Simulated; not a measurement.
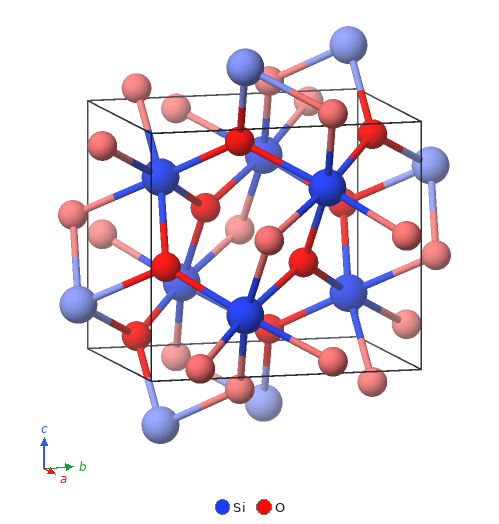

A ball-and-stick picture of a crystal structure, seen slightly off an axis. The wireframe shows the conventional unit cell. Atoms just outside the outline that bond to atoms inside are added, in fainter colours.

SiO$_{2}$, space group Pbcn (No. 60), a = 4.071 Å, b = 5.030 Å, c = 4.483 Å, α = 90.00°, β = 90.00°, γ = 90.00°. The initial geometry was a structure type filled with these elements by a generator (whether the compound takes this form wasn't checked). Earlier steps of the study may have refined or changed the cell and positions. The program was used for an electronic-structure calculation on it.

This one geometry was computed with an electronic-structure code (DFT, plane waves, PAW) at four levels of theory: PBE, r2SCAN, HSE06 and PBE0. It was relaxed beforehand with r2SCAN.

Which level gives the highest pressure at this volume, and what does that say about its equilibrium volume?

Answer. Highest: PBE (9.7 GPa), which points to the largest equilibrium volume. Lowest, with the smallest volume: HSE06 (-2.1 GPa) and PBE0 (-2.1 GPa). Levels within 0.5 GPa of each other can't be told apart.

How does the band gap change with the level of theory?

Answer. PBE: a gap of 5.81 eV, direct; r2SCAN: a gap of 6.75 eV, direct; HSE06: a gap of 7.86 eV, direct; PBE0: a gap of 8.63 eV, direct.

Collect the results in a table.

Answer.
| level | cutoff (eV) | k-mesh of the run's cell | gap (eV) | pressure (GPa) |
| --- | --- | --- | --- | --- |
| PBE | 420 | 6×6×6 | 5.81 | 9.7 |
| r2SCAN | 500 | 6×6×6 | 6.75 | 0.0 |
| HSE06 | 420 | 4×4×4 | 7.86 | -2.1 |
| PBE0 | 420 | 4×4×4 | 8.63 | -2.1 |

Gaps are taken on the k-mesh, the band path or extra points of each run.

Wall-clock times with 12 atoms in the input: PBE band structure, 2.3 s; r2SCAN single point, 4.7 s; HSE06 single point, 30 s; PBE0 single point, 37 s. They ran on one NVIDIA H100 GPU, with 2 threads of AMD EPYC 7R13 (Zen 3). The times give a sense of scale, and aren't a controlled comparison. The hosts were shared with other jobs. The program was a development build.
